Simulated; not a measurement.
**ZrSe₂: single-point calculation**

The run: single-point calculation of ZrSe₂ (P-3m1, 3 atoms in the cell). Method and program: independent-particle optics of PBE with spin-orbit coupling bands, plane waves, PAW.

The structure was built on a prototype by a generator. The run did not end well. The geometry comes from this level: r2scan-rvv10. Figures and captions count atoms from 1; the log counts them from 0 in places.

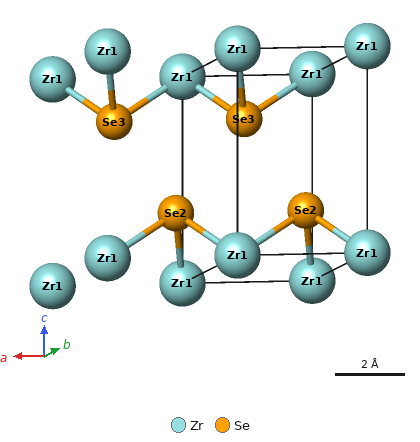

Fig. 1: The input geometry (ball-and-stick view of the cell of the calculation, repeated 2 × 1 × 1, seen at an oblique angle; atoms are numbered from 1 in the order of the input). An atom can appear more than once, as a periodic image. Near neighbours in the periodic cell (some may lie outside the picture): Zr has 6 Se at 2.69 Å; Se has 3 Zr at 2.69 Å.

The input:
```yaml
crystal:
  lattice:
    - [3.7881123196, 0.0, 0.0]
    - [-1.8940561598, 3.2806015011, 0.0]
    - [0.0, 0.0, 6.1800627021]
  atoms:
    - { symbol: Zr, position: [0.0, 0.0, 0.0] }
    - { symbol: Se, position: [0.3333333333, 0.6666666667, 0.2538098226] }
    - { symbol: Se, position: [0.6666666667, 0.3333333333, 0.7461901774] }
kpoints:
  mp_grid: { grid: [6, 6, 4] }
hamiltonian:
  xc: pbe
scf:
  occupations: { method: fermi_dirac, width: 0.02 }
  n_extra_bands: 28
magnetization:
  noncollinear: true
  spin_orbit: true
output:
  optics: { e_range: [0, 12], de: 0.05, sigma: 0.1, bands: scf }
```

Machine: 4 threads of Arm Neoverse V1, 24 GiB of memory available, shared host.

Command:
```bash
dft run input.yaml --threads 4 --pin off --max-ram 3686MiB --backend cpu --events-out ev --progress --plain --runs-dir out
```

Log:
```
scf.n_extra_bands = 28 over 44 filled bands (N_el = 44.0): the run solves 72 bands
Engine: dft, aarch64-unknown-linux-gnu
Pseudopotentials: kind: paw_fr
Pseudopotential: Zr, paw_fr, valence charge 12, recommended cutoff 420 eV (normal), Zr.paw#standard-fr
Pseudopotential: Se, paw_fr, valence charge 16, recommended cutoff 420 eV (normal), Se.paw#standard-fr
Functional definition: PBE
  parameter kappa = 0.804
  parameter beta = 0.06672455060314922
  exchange = pbe_x(kappa = kappa, mu = beta*pi^2/3)
  correlation = pbe_c(beta = beta)
non-collinear run that drives no moment, with spin-orbit: no starting moment large enough to seed its density (crystal.atoms[].spin), no starting occupations that ask for one, no magnetisation constraint and no magnetic field, so the semilocal B_xc is pinned to zero
Crystal: 3 atoms, lattice volume = 76.801 Å³
Basis set: ecut = 420 eV, 1521 PW (Γ)
Bands: 72, of which v1, the nominal top of the filled ones, is band 44 counted from 1 (43 counted from 0)
Symmetry: 12 space group operations + 12 with time reversal
Magnetic group: BNS 164.86 (UNI 1316), of the structure as read, at distance tolerance 4.3e-5 Å
k-points: 24 of 144
Projection manifold: j_resolved (fully-relativistic pseudo-atomic orbitals)
Non-local potential: Zr, projectors of the file, l = 0: 3, l = 1: 4, l = 2: 4, l = 3: 4
Non-local potential: Se, projectors of the file, l = 0: 2, l = 1: 4, l = 2: 6, l = 3: 2
PAW form: soft (Blöchl's): semilocal exchange-correlation on the pseudo side does not see the compensation charge
PAW one-centre angular grid: Zr, 590 points (default); XC on 64 Gauss nodes
PAW one-centre angular grid: Se, 590 points (default); XC on 96 Gauss nodes
Initial density: superposition of atomic densities (chi_scale 0.1, normalization cell, long waves kept (reshape's long-wave potential 0.07 eV rms))
Initial wavefunctions: pseudopotential atomic-orbital guess
Functional: x = pbe(κ = 0.804, μ = 0.2195149727645171), c = pbe(β = 0.06672455060314922)
SCF iter   1: F=—  HF=-15130.250281 eV  |F-HF|=—  |Δ(HF+E_count)|=         —  Δρ=8.43e-2  dr2=2.15e1  dr2_m=0.00e0 (ungated)  ethr=3.10e-3  |M|=0.00e0 ∫|m|=0.00e0 μB  |m|>n=0.0e0 m-floor=0.0e0 τ_xc=0.0e0  β_m=0.30  ⟨swp⟩=5.6  Hψ=3639  notcnv=0  defer=346
preconditioner: auto → Kerker (q_TF=auto, 2.486 Å⁻¹)  [metal: Δε(μ)=0.040 eV  Ē_g=12.157 eV  σ=0.020 eV  W_gap=0.40  n_scr=22 (ndim 8)  ℏωp=16.9 eV  f_vac=0.024  D(μ)=1.65/eV (n_scr^D=8)]
spin=Noncollinear: Kerker preconditioning applied to the charge; magnetization (m_x, m_y, m_z) channels mix plain (no charge-response kernel on spin).
SCF iter   2: F=—  HF=-15128.286925 eV  |F-HF|=—  |Δ(HF+E_count)|=    1.96e0  Δρ=4.08e-2  dr2=5.84e0  dr2_m=0.00e0 (ungated)  ethr=3.10e-3  |M|=0.00e0 ∫|m|=0.00e0 μB  |m|>n=0.0e0 m-floor=0.0e0 τ_xc=0.0e0  β_m=0.41  ⟨swp⟩=2.0  Hψ=1107  notcnv=0  defer=474
preconditioner: auto → Resta (q_TF=auto, 2.486 Å⁻¹)  ε∞=2.9  [insulator: Δε(μ)=0.060 eV  Ē_g=12.357 eV  σ=0.020 eV  W_gap=0.62  n_scr=22 (ndim 8)  ℏωp=16.9 eV  f_vac=0.019  D(μ)=1.30/eV (n_scr^D=2)  ε∞_Penn≈2.9]
spin=Noncollinear: Resta preconditioning applied to the charge; magnetization (m_x, m_y, m_z) channels mix plain (no charge-response kernel on spin).
SCF iter   3: F=—  HF=-15127.337927 eV  |F-HF|=—  |Δ(HF+E_count)|=   9.49e-1  Δρ=1.67e-2  dr2=6.05e-1  dr2_m=0.00e0 (ungated)  ethr=3.10e-3  |M|=0.00e0 ∫|m|=0.00e0 μB  |m|>n=0.0e0 m-floor=0.0e0 τ_xc=0.0e0  β_m=0.57  ⟨swp⟩=2.2  Hψ=881  notcnv=0  defer=474
SCF iter   4: F=—  HF=-15127.213776 eV  |F-HF|=—  |Δ(HF+E_count)|=   1.24e-1  Δρ=6.62e-3  dr2=4.54e-2  dr2_m=0.00e0 (ungated)  ethr=1.37e-3  |M|=0.00e0 ∫|m|=0.00e0 μB  |m|>n=0.0e0 m-floor=0.0e0 τ_xc=0.0e0  β_m=0.75  ⟨swp⟩=2.0  Hψ=1078  notcnv=0  defer=510
SCF iter   5: F=—  HF=-15127.211422 eV  |F-HF|=—  |Δ(HF+E_count)|=   2.35e-3  Δρ=1.16e-3  dr2=1.45e-3  dr2_m=0.00e0 (ungated)  ethr=1.03e-4  |M|=0.00e0 ∫|m|=0.00e0 μB  |m|>n=0.0e0 m-floor=0.0e0 τ_xc=0.0e0  β_m=0.88  ⟨swp⟩=2.1  Hψ=842  notcnv=0  defer=520
SCF iter   6: F=—  HF=-15127.212280 eV  |F-HF|=—  |Δ(HF+E_count)|=   8.58e-4  Δρ=2.30e-4  dr2=2.70e-5  dr2_m=0.00e0 (ungated)  ethr=3.29e-6  |M|=0.00e0 ∫|m|=0.00e0 μB  |m|>n=0.0e0 m-floor=0.0e0 τ_xc=0.0e0  β_m=0.94  ⟨swp⟩=2.0  Hψ=872  notcnv=0  defer=520
SCF iter   7: F=—  HF=-15127.212361 eV  |F-HF|=—  |Δ(HF+E_count)|=   8.10e-5  Δρ=5.32e-5  dr2=3.14e-6  dr2_m=0.00e0 (ungated)  ethr=6.14e-8  |M|=0.00e0 ∫|m|=0.00e0 μB  |m|>n=0.0e0 m-floor=0.0e0 τ_xc=0.0e0  β_m=0.97  ⟨swp⟩=3.0  Hψ=1191  notcnv=0  defer=520
SCF iter   8: F=—  HF=-15127.212365 eV  |F-HF|=—  |Δ(HF+E_count)|=   4.48e-6  Δρ=2.63e-5  dr2=1.02e-6  dr2_m=0.00e0 (ungated)  ethr=7.15e-9  |M|=0.00e0 ∫|m|=0.00e0 μB  |m|>n=0.0e0 m-floor=0.0e0 τ_xc=0.0e0  β_m=0.88  ⟨swp⟩=2.0  Hψ=1108  notcnv=0  defer=520
SCF iter   9: F=—  HF=-15127.212366 eV  |F-HF|=—  |Δ(HF+E_count)|=   2.05e-7  Δρ=8.38e-6  dr2=1.20e-7  dr2_m=0.00e0 (ungated)  ethr=2.33e-9  |M|=0.00e0 ∫|m|=0.00e0 μB  |m|>n=0.0e0 m-floor=0.0e0 τ_xc=0.0e0  β_m=0.94  ⟨swp⟩=2.0  Hψ=1105  notcnv=0  defer=520
SCF iter  10: F=—  HF=-15127.212366 eV  |F-HF|=—  |Δ(HF+E_count)|=   4.69e-8  Δρ=1.27e-6  dr2=2.07e-9  dr2_m=0.00e0 (ungated)  ethr=2.73e-10  |M|=0.00e0 ∫|m|=0.00e0 μB  |m|>n=0.0e0 m-floor=0.0e0 τ_xc=0.0e0  β_m=0.97  ⟨swp⟩=2.2  Hψ=855  notcnv=0  defer=520
SCF iter  11: F=—  HF=-15127.212366 eV  |F-HF|=—  |Δ(HF+E_count)|=  7.17e-10  Δρ=3.12e-7  dr2=1.14e-10  dr2_m=0.00e0 (ungated)  ethr=4.71e-12  |M|=0.00e0 ∫|m|=0.00e0 μB  |m|>n=0.0e0 m-floor=0.0e0 τ_xc=0.0e0  β_m=0.99  ⟨swp⟩=2.2  Hψ=896  notcnv=0  defer=520
SCF iter  12: F=-15127.212366 eV  HF=-15127.212366 eV  |F-HF|=9.09e-12  |Δ(HF+E_count)|=  8.37e-11  Δρ=6.03e-8  dr2=4.05e-12  dr2_m=0.00e0 (ungated)  ethr=1.00e-12  |M|=0.00e0 ∫|m|=0.00e0 μB  |m|>n=0.0e0 m-floor=0.0e0 τ_xc=0.0e0  ⟨swp⟩=10.7  Hψ=4406  notcnv=0
SCF 1 converged in 12 iterations: F = -15127.212366 eV  dr2 = 4.05e-12
  greatest PAW one-centre occupation: 0.999 electrons in one spin orbital (limit 2), on the Se atom at site 2 (counted from 0), in its partial waves of l = 2
```

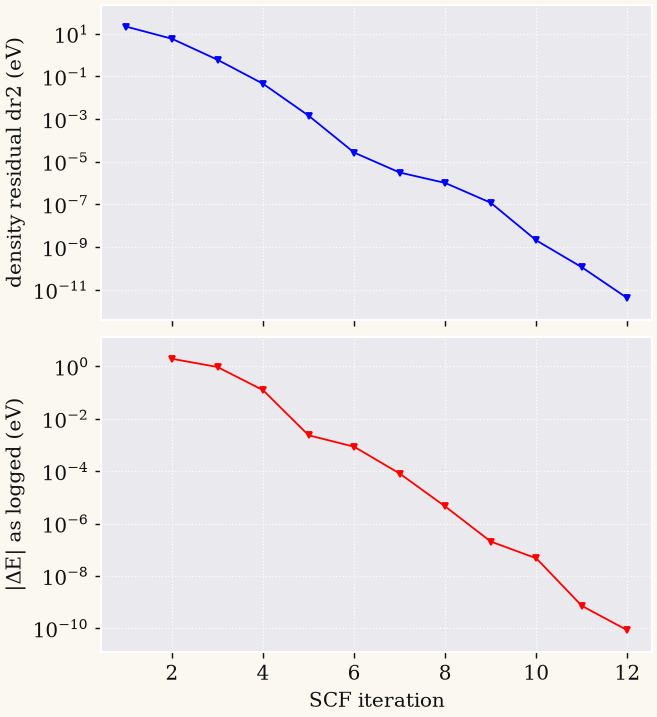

Fig. 2: Convergence of the self-consistent field: density residual dr2 and size of the energy change against the SCF iteration. The run ended after 12 iterations.

```
Optics k sum: 0 of 24 k-points
Optics k sum: 2 of 24 k-points
Optics k sum: 3 of 24 k-points
Optics k sum: 4 of 24 k-points
Optics k sum: 5 of 24 k-points
Optics k sum: 6 of 24 k-points
Optics k sum: 8 of 24 k-points
Optics k sum: 9 of 24 k-points
Optics k sum: 10 of 24 k-points
Optics k sum: 11 of 24 k-points
Optics k sum: 12 of 24 k-points
Optics k sum: 14 of 24 k-points
Optics k sum: 15 of 24 k-points
Optics k sum: 16 of 24 k-points
Optics k sum: 17 of 24 k-points
Optics k sum: 18 of 24 k-points
Optics k sum: 20 of 24 k-points
Optics k sum: 21 of 24 k-points
Optics k sum: 22 of 24 k-points
Optics k sum: 23 of 24 k-points
Optics k sum: 24 of 24 k-points
Optics k sum: 0 of 24 k-points
Optics k sum: 2 of 24 k-points
Optics k sum: 3 of 24 k-points
Optics k sum: 4 of 24 k-points
Optics k sum: 5 of 24 k-points
Optics k sum: 6 of 24 k-points
Optics k sum: 8 of 24 k-points
Optics k sum: 9 of 24 k-points
Optics k sum: 10 of 24 k-points
Optics k sum: 11 of 24 k-points
Optics k sum: 12 of 24 k-points
Optics k sum: 14 of 24 k-points
Optics k sum: 15 of 24 k-points
Optics k sum: 16 of 24 k-points
Optics k sum: 17 of 24 k-points
Optics k sum: 18 of 24 k-points
Optics k sum: 20 of 24 k-points
Optics k sum: 21 of 24 k-points
Optics k sum: 22 of 24 k-points
Optics k sum: 23 of 24 k-points
Optics k sum: 24 of 24 k-points
Optics k sum: 0 of 24 k-points
Optics k sum: 2 of 24 k-points
Optics k sum: 3 of 24 k-points
Optics k sum: 4 of 24 k-points
Optics k sum: 5 of 24 k-points
Optics k sum: 6 of 24 k-points
Optics k sum: 8 of 24 k-points
Optics k sum: 9 of 24 k-points
Optics k sum: 10 of 24 k-points
Optics k sum: 11 of 24 k-points
Optics k sum: 12 of 24 k-points
Optics k sum: 14 of 24 k-points
Optics k sum: 15 of 24 k-points
Optics k sum: 16 of 24 k-points
```

Outcome:

```json
{"quantity": "outcome", "value": "stopped at the time limit"}
{"quantity": "space group (tolerance 0.01 Å)", "value": "P-3m1 (164)"}
{"quantity": "wall time", "value": "10 min (CPU time 22 min)"}
{"quantity": "peak memory", "value": "1.4 GiB"}
```

What went wrong:

The run was cut off by its time limit, so the output is incomplete.
